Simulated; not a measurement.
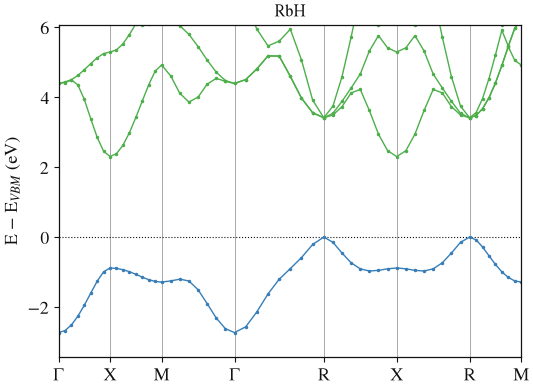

Write a caption that states what the plot shows.

Band structure of RbH, space group Pm-3m, 2 atoms in the cell. Computed with an electronic-structure code: DFT, PBE, all-electron PAW with datasets made for the crystal, scalar-relativistic, no spin polarisation, 11×11×11 k mesh, Fermi-Dirac smearing of 0.08 eV. Energies are counted from the top of the valence band. The path runs straight from each named point to the next.

The material is gapped. The gap along this path is 2.30 eV and indirect, from the valence-band top at R to the conduction-band bottom at X; the smallest direct gap is 3.19 eV, at X. The top valence level at R is a single band, not degenerate (spin aside). The top valence band spans 2.7 eV and the lowest conduction band 3.1 eV. The direct gaps are 3.19 eV at X, 6.21 eV at M and 7.13 eV at Γ.

The run behind this (2 atoms in its input) took 7.4 s of wall time on one thread of Intel Xeon Platinum 8259CL (Skylake/Cascade Lake), with a peak memory of 0.42 GiB. The host was shared, so the time is rough. The program was a development build.
